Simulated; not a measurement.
**Geometry relaxation, with input and output: TiO2 (part 3 of 3)**

The same run, continued: TiO2 (P-4m2, 6 atoms in the cell); DFT PBE, scalar-relativistic, plane waves, PAW, spin-polarised; cutoff 420 eV, 4×4×4 k-mesh, Gaussian smearing of 0.1 eV, collinear spins. The structure was made by a generator; it need not be a known phase. It belongs to a series of runs on one base structure; here: random cell with space group P-4m2 (No. 115).

Geometry of the input (Å; fractional positions):
```
4.1298  0.0000  0.0000
0.0000  4.1298  0.0000
0.0000  0.0000  5.0452
Ti 0.0000  0.5000  0.2500
Ti 0.5000  0.0000  0.7500
O  0.5000  0.2500  0.3333
O  0.5000  0.7500  0.3333
O  0.2500  0.5000  0.6667
O  0.7500  0.5000  0.6667
```

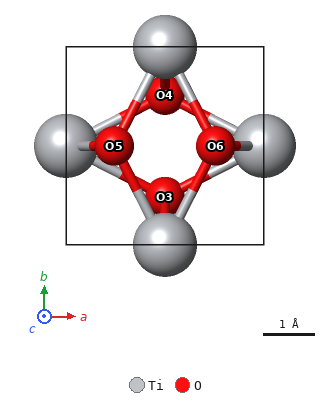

*The geometry at step 8 of the log (ball-and-stick view of the cell of the calculation, along the c axis; atoms are numbered from 1 in the order of the input).*

```
basis re-selected at this cell: Δ(F+E_penalty+E_count) = +2.713e-3 eV, ΔP = -0.058 GPa vs the last step (what re-selecting the basis moved, of the pressure what is left beyond the Pulay correction that the steps carried, after the strain that the cell walked since its last selection, with what the two solves' SCF thresholds leave and, on support functions, any second-order correction that the steps lacked; it is no measure of the basis error at this ecutwfc). This SCF's stress stands 6.90e-2 GPa from its target on what of the cell is left free (relax.cell.stress_tol is 4.00e-1 GPa) and its largest allowed force component is 1.39e-2 eV/Å (relax.f_tol is 4.00e-2 eV/Å): within both
SCF converged after 5 iterations
Magnetization: 0.7805 μB (24.3902 up, 23.6098 down)
Absolute magnetization: 0.7974 μB (∫|ρ↑−ρ↓|, with the PAW one-centre terms)
Spin contamination: 0.0292 ħ² per cell (⟨S²⟩ above its minimum at these occupations)
Per-site moments (μB) at R_I (Å): [(0.024248731919340964, 0.8096772779648517), (0.02424873191934116, 0.8096772779648521), (0.16191469978613193, 0.7888822862751453), (0.1619146997861319, 0.7888822862751453), (0.161914699786132, 0.7888822862751453), (0.16191469978613196, 0.7888822862751453)]
Free energy (F): -7268.457842 eV
Harris-Foulkes:  -7268.457842 eV  (|F-HF|=2.39e-10)
Internal energy: -7268.435221 eV  (E = F + TS)
E sigma→0 (E₀):  -7268.446531 eV
Entropy (-TS):   -0.022622 eV (-3.770 meV/atom)
Fermi energy:    11.545192 eV
--- Per-component energies (eV) ---
  E_band       = -339.163809
  E_kinetic    = 1239.110610
  E_local      = -2995.486833  (includes V_loc(G=0)·N_el)
  E_nonlocal   = 204.883343
  E_hartree    = 1154.688560
  E_xc         = -489.805121
  E_vxc        = -620.350569  (∫ρ·V_xc dr)
  E_paw        = -2721.930471  (= ΣΔE_a)
  E_vpaw       = -476.705892  (= ΣTr[D̂ρ^β])
  E_aug_tail   = 0.009649  (compensation charges beyond the density's cutoff)
  E_ewald      = -3659.904958
  E_smearing   = -0.022622  (= −TS)
  E_closure    = -0.000000  (closes the sum)
  Σ components = -7268.457842   (vs F -7268.457842, Δ=0.00e0)
--- Forces (eV/Å), atoms counted from 1 ---
  atom   1  Ti     0.00000000     0.00000000    -0.01388575
  atom   2  Ti     0.00000000     0.00000000     0.01388575
  atom   3  O     -0.00000000     0.00022725    -0.00696454
  atom   4  O      0.00000000    -0.00022725    -0.00696454
  atom   5  O      0.00022725     0.00000000     0.00696454
  atom   6  O     -0.00022725     0.00000000     0.00696454
  max |Σ_I F_I| component: 3.12e-17 eV/Å
--- Stress (GPa, compression-positive) ---
       -0.069032      -0.000000      -0.000000
       -0.000000      -0.069032       0.000000
       -0.000000       0.000000      -0.007535
  P = ⅓ Tr σ = -0.0485 GPa (-0.485 kbar)
--- Band table (eV; the first three rows and the last of 36) ---
  k-point 0 ↑: bands = ["-46.4777", "-46.4417", "-22.8407", "-22.7782", "-22.7367", "-22.7367", "-22.5556", "-22.5556", "-9.8774", "-8.0809", "-5.4003", "-5.4003", "2.7394", "4.4554", "4.8421", "6.1991", "6.2527", "6.2527", "7.1355", "7.1355", "8.9443", "9.0148", "9.7089", "12.4828", "12.4828", "12.8385", "12.8385", "12.9987", "13.7233", "14.3189", "14.3841"]
  k-point 1 ↑: bands = ["-46.4753", "-46.4426", "-22.8599", "-22.8160", "-22.7294", "-22.7294", "-22.5590", "-22.5590", "-9.5320", "-8.2185", "-5.4640", "-5.4640", "2.9868", "3.5926", "5.7471", "5.7471", "5.8905", "6.4755", "7.8026", "8.1449", "8.1449", "8.5264", "10.0003", "12.5831", "12.5831", "12.6751", "12.8238", "12.8238", "13.5536", "14.3422", "14.3704"]
  k-point 2 ↑: bands = ["-46.4727", "-46.4438", "-22.8714", "-22.8610", "-22.7218", "-22.7218", "-22.5628", "-22.5628", "-8.8743", "-8.6765", "-5.5265", "-5.5265", "3.2262", "3.4762", "5.4852", "5.4852", "6.2464", "6.6569", "6.9299", "7.9351", "9.1023", "9.1023", "10.4069", "12.2405", "12.2948", "12.2948", "13.0285", "13.0285", "13.7520", "13.9042", "14.2219"]
  k-point 17 ↓: bands = ["-46.4248", "-46.4248", "-22.8484", "-22.8484", "-22.7206", "-22.6785", "-22.6050", "-22.4840", "-7.3483", "-7.3483", "-6.9109", "-6.8130", "5.2812", "5.2812", "6.0450", "6.2687", "7.4274", "7.6489", "7.7477", "7.7477", "8.6037", "8.6037", "8.8514", "10.3627", "12.3748", "12.3748", "12.5312", "13.2037", "13.2037", "13.5418", "13.6223"]
--- Relaxed structure (12 steps of the walk, 12 accepted, 2 SCFs on fresh bases) ---
  F+E_penalty+E_count = -7268.45784222 eV   max|allowed force component| = 1.389e-2 eV/Å   (the final SCF, on the basis selected at the relaxed cell)
  cell:  # Å, volume = 61.8468 Å³
    - [3.970986925670351, 4.6503682308708516e-33, 1.2291703061926697e-17]
    - [5.3710064070832836e-33, 3.970986925670351, -1.1980609679531685e-32]
    - [1.5016257082286648e-17, -1.4636207370452055e-32, 3.922111796728468]
  atoms:
    - { symbol: Ti, position: [-1.8939723061032577e-18, 0.5, 0.3116633653210588] }
    - { symbol: Ti, position: [0.5, -3.3691436553707103e-19, 0.6883366346789412] }
    - { symbol: O, position: [0.5, 0.24080183867625307, 0.25127946547250174] }
    - { symbol: O, position: [0.5, 0.7591981613237468, 0.25127946547250174] }
    - { symbol: O, position: [0.24080183867625307, 0.5, 0.7487205345274981] }
    - { symbol: O, position: [0.7591981613237468, 0.5, 0.7487205345274981] }
--- Löwdin populations: 6 sites ---
  site symbol       q [e]    m [muB]
     0     Ti     10.8930     0.0366
     1     Ti     10.8930     0.0366
     2      O      6.5083     0.1768
     3      O      6.5083     0.1768
     4      O      6.5083     0.1768
     5      O      6.5083     0.1768
  spilling = 0.003767 (of n_electrons = 48.000000)
```

### File populations.tsv
```
# site	symbol	l	j	q_up	q_dn
# orbitals = lowdin
# n_electrons = 48.000000
# spilling = 0.003767
0	Ti	0_3S	-	0.976390	0.976067
0	Ti	0_4S	-	0.244433	0.243389
0	Ti	1_3P	-	2.995907	2.995635
0	Ti	2_3D	-	1.248068	1.213102
1	Ti	0_3S	-	0.976390	0.976067
1	Ti	0_4S	-	0.244433	0.243389
1	Ti	1_3P	-	2.995907	2.995635
1	Ti	2_3D	-	1.248068	1.213102
2	O	0_2S	-	0.918292	0.911894
2	O	1_2P	-	2.424275	2.253838
3	O	0_2S	-	0.918292	0.911894
3	O	1_2P	-	2.424275	2.253838
4	O	0_2S	-	0.918292	0.911894
4	O	1_2P	-	2.424275	2.253838
5	O	0_2S	-	0.918292	0.911894
5	O	1_2P	-	2.424275	2.253838
```

### Trajectory as extended XYZ (Å, eV, eV/Å), 14 frames, from step=1 to step=14
```
6
Lattice="4.1298 0.0000 0.0000 0.0000 4.1298 0.0000 0.0000 0.0000 5.0452" Properties=species:S:1:pos:R:3:forces:R:3 step=1 energy=-7262.35318 pressure_GPa=-19.56
Ti    0.0000    2.0649    1.2613    0.0000   0.0000   3.2833
Ti    2.0649    0.0000    3.7839    0.0000   0.0000  -3.2833
O     2.0649    1.0325    1.6817    0.0000  -1.3943  -2.7209
O     2.0649    3.0974    1.6817    0.0000   1.3943  -2.7209
O     1.0325    2.0649    3.3635   -1.3943   0.0000   2.7209
O     3.0974    2.0649    3.3635    1.3943   0.0000   2.7209
6
Lattice="4.0140 0.0000 0.0000 0.0000 4.0140 0.0000 0.0000 0.0000 4.7945" Properties=species:S:1:pos:R:3:forces:R:3 step=2 energy=-7265.80270 pressure_GPa=-18.09
Ti    0.0000    2.0070    1.3553    0.0000   0.0000   2.5396
Ti    2.0070    0.0000    3.4393    0.0000   0.0000  -2.5396
O     2.0070    0.9734    1.4259    0.0000  -0.2741  -0.9890
O     2.0070    3.0406    1.4259    0.0000   0.2741  -0.9890
O     0.9734    2.0070    3.3687   -0.2741   0.0000   0.9890
O     3.0406    2.0070    3.3687    0.2741   0.0000   0.9890
6
Lattice="3.8915 0.0000 0.0000 0.0000 3.8915 0.0000 0.0000 0.0000 4.5448" Properties=species:S:1:pos:R:3:forces:R:3 step=3 energy=-7267.79299 pressure_GPa=-7.52
Ti    0.0000    1.9457    1.4489    0.0000   0.0000   1.9528
Ti    1.9457    0.0000    3.0959    0.0000   0.0000  -1.9528
O     1.9457    0.9289    1.2886    0.0000   0.5862  -0.8303
O     1.9457    2.9626    1.2886    0.0000  -0.5862  -0.8303
O     0.9289    1.9457    3.2563    0.5862   0.0000   0.8303
O     2.9626    1.9457    3.2563   -0.5862   0.0000   0.8303
6
Lattice="3.8316 0.0000 0.0000 0.0000 3.8316 0.0000 0.0000 0.0000 4.3822" Properties=species:S:1:pos:R:3:forces:R:3 step=4 energy=-7268.17544 pressure_GPa=11.01
Ti    0.0000    1.9158    1.5664    0.0000   0.0000  -1.5683
Ti    1.9158    0.0000    2.8158    0.0000   0.0000   1.5683
O     1.9158    0.9154    1.1805    0.0000   1.5446  -1.1080
O     1.9158    2.9163    1.1805    0.0000  -1.5446  -1.1080
O     0.9154    1.9158    3.2016    1.5446   0.0000   1.1080
O     2.9163    1.9158    3.2016   -1.5446   0.0000   1.1080
6
Lattice="3.8752 0.0000 0.0000 0.0000 3.8752 0.0000 0.0000 0.0000 4.2910" Properties=species:S:1:pos:R:3:forces:R:3 step=5 energy=-7268.44083 pressure_GPa=-0.75
Ti    0.0000    1.9376    1.4610    0.0000   0.0000   0.0805
Ti    1.9376    0.0000    2.8300    0.0000   0.0000  -0.0805
O     1.9376    0.9436    1.1034    0.0000   0.3630   0.0905
O     1.9376    2.9315    1.1034    0.0000  -0.3630   0.0905
O     0.9436    1.9376    3.1876    0.3630   0.0000  -0.0905
O     2.9315    1.9376    3.1876   -0.3630   0.0000  -0.0905
6
Lattice="3.8819 0.0000 0.0000 0.0000 3.8819 0.0000 0.0000 0.0000 4.2318" Properties=species:S:1:pos:R:3:forces:R:3 step=6 energy=-7268.45837 pressure_GPa=0.00
Ti    0.0000    1.9410    1.4315    0.0000   0.0000   0.0077
Ti    1.9410    0.0000    2.8003    0.0000   0.0000  -0.0077
O     1.9410    0.9518    1.0811    0.0000   0.0819   0.0867
O     1.9410    2.9302    1.0811    0.0000  -0.0819   0.0867
O     0.9518    1.9410    3.1507    0.0819   0.0000  -0.0867
O     2.9302    1.9410    3.1507   -0.0819   0.0000  -0.0867
6
Lattice="3.8949 0.0000 0.0000 0.0000 3.8949 0.0000 0.0000 0.0000 4.1786" Properties=species:S:1:pos:R:3:forces:R:3 step=7 energy=-7268.46533 pressure_GPa=0.34
Ti    0.0000    1.9474    1.4007    0.0000   0.0000  -0.0102
Ti    1.9474    0.0000    2.7779    0.0000   0.0000   0.0102
O     1.9474    0.9581    1.0662    0.0000  -0.1019   0.0179
O     1.9474    2.9368    1.0662    0.0000   0.1019   0.0179
O     0.9581    1.9474    3.1124   -0.1019   0.0000  -0.0179
O     2.9368    1.9474    3.1124    0.1019   0.0000  -0.0179
6
Lattice="3.9286 0.0000 0.0000 0.0000 3.9286 0.0000 0.0000 0.0000 4.0825" Properties=species:S:1:pos:R:3:forces:R:3 step=8 energy=-7268.47365 pressure_GPa=-0.19
Ti    0.0000    1.9643    1.3384    0.0000   0.0000   0.0035
Ti    1.9643    0.0000    2.7442    0.0000   0.0000  -0.0035
O     1.9643    0.9583    1.0357    0.0000  -0.0267   0.0056
O     1.9643    2.9704    1.0357    0.0000   0.0267   0.0056
O     0.9583    1.9643    3.0468   -0.0267   0.0000  -0.0056
O     2.9704    1.9643    3.0468    0.0267   0.0000  -0.0056
6
Lattice="3.9563 0.0000 0.0000 0.0000 3.9563 0.0000 0.0000 0.0000 3.9758" Properties=species:S:1:pos:R:3:forces:R:3 step=9 energy=-7268.47883 pressure_GPa=0.75
Ti    0.0000    1.9782    1.2727    0.0000   0.0000  -0.0877
Ti    1.9782    0.0000    2.7032    0.0000   0.0000   0.0877
O     1.9782    0.9585    1.0000    0.0000  -0.0329   0.0146
O     1.9782    2.9978    1.0000    0.0000   0.0329   0.0146
O     0.9585    1.9782    2.9758   -0.0329   0.0000  -0.0146
O     2.9978    1.9782    2.9758    0.0329   0.0000  -0.0146
6
Lattice="3.9574 0.0000 0.0000 0.0000 3.9574 0.0000 0.0000 0.0000 3.9852" Properties=species:S:1:pos:R:3:forces:R:3 step=10 energy=-7268.47894 pressure_GPa=0.17
Ti    0.0000    1.9787    1.2712    0.0000   0.0000  -0.0189
Ti    1.9787    0.0000    2.7139    0.0000   0.0000   0.0189
O     1.9787    0.9572    1.0068    0.0000   0.0160  -0.0403
O     1.9787    3.0002    1.0068    0.0000  -0.0160  -0.0403
O     0.9572    1.9787    2.9784    0.0160   0.0000   0.0403
O     3.0002    1.9787    2.9784   -0.0160   0.0000   0.0403
6
Lattice="3.9688 0.0000 0.0000 0.0000 3.9688 0.0000 0.0000 0.0000 3.9595" Properties=species:S:1:pos:R:3:forces:R:3 step=11 energy=-7268.47934 pressure_GPa=-0.26
Ti    0.0000    1.9844    1.2517    0.0000   0.0000   0.0182
Ti    1.9844    0.0000    2.7078    0.0000   0.0000  -0.0182
O     1.9844    0.9587    0.9966    0.0000  -0.0202   0.0174
O     1.9844    3.0101    0.9966    0.0000   0.0202   0.0174
O     0.9587    1.9844    2.9629   -0.0202   0.0000  -0.0174
O     3.0101    1.9844    2.9629    0.0202   0.0000  -0.0174
6
Lattice="3.9688 0.0000 0.0000 0.0000 3.9688 0.0000 0.0000 0.0000 3.9595" Properties=species:S:1:pos:R:3:forces:R:3 step=12 energy=-7268.45639 pressure_GPa=-0.95
Ti    0.0000    1.9844    1.2517    0.0000   0.0000   0.0190
Ti    1.9844    0.0000    2.7078    0.0000   0.0000  -0.0190
O     1.9844    0.9587    0.9966    0.0000  -0.0192   0.0186
O     1.9844    3.0101    0.9966    0.0000   0.0192   0.0186
O     0.9587    1.9844    2.9629   -0.0192   0.0000  -0.0186
O     3.0101    1.9844    2.9629    0.0192   0.0000  -0.0186
6
Lattice="3.9710 0.0000 0.0000 0.0000 3.9710 0.0000 0.0000 0.0000 3.9221" Properties=species:S:1:pos:R:3:forces:R:3 step=13 energy=-7268.46055 pressure_GPa=0.01
Ti    0.0000    1.9855    1.2224    0.0000   0.0000  -0.0142
Ti    1.9855    0.0000    2.6997    0.0000   0.0000   0.0142
O     1.9855    0.9562    0.9855    0.0000   0.0000  -0.0071
O     1.9855    3.0148    0.9855    0.0000   0.0000  -0.0071
O     0.9562    1.9855    2.9366    0.0000   0.0000   0.0071
O     3.0148    1.9855    2.9366    0.0000   0.0000   0.0071
6
Lattice="3.9710 0.0000 0.0000 0.0000 3.9710 0.0000 0.0000 0.0000 3.9221" Properties=species:S:1:pos:R:3:forces:R:3 step=14 energy=-7268.45784 pressure_GPa=-0.05
Ti    0.0000    1.9855    1.2224    0.0000   0.0000  -0.0139
Ti    1.9855    0.0000    2.6997    0.0000   0.0000   0.0139
O     1.9855    0.9562    0.9855    0.0000   0.0002  -0.0070
O     1.9855    3.0148    0.9855    0.0000  -0.0002  -0.0070
O     0.9562    1.9855    2.9366    0.0002   0.0000   0.0070
O     3.0148    1.9855    2.9366   -0.0002   0.0000   0.0070
```

### Key numbers

| quantity | value |
| --- | --- |
| outcome | converged |
| space group (tolerance 0.01 Å) | P-4m2 (115) |
| electrons treated | 48 |
| free energy | −7268.4578 eV |
| Fermi energy | 11.545 eV |
| gap on the k-point mesh | none (metallic) |
| net moment of the cell | 0.78 μB |
| integrated absolute moment | 0.80 μB |
| pressure | −0.05 GPa |
| final volume | 61.85 Å³ |
| largest force (length of the vector) at the end | 0.014 eV/Å |
| final cell | a = 3.971 Å, b = 3.971 Å, c = 3.922 Å, α = 90.00°, β = 90.00°, γ = 90.00° |
| wall time | 92 s |
| peak memory | 0.4 GiB |

Hardware used: one thread of Intel Xeon 6975P-C (Granite Rapids). The host was shared, and the program was a development build.
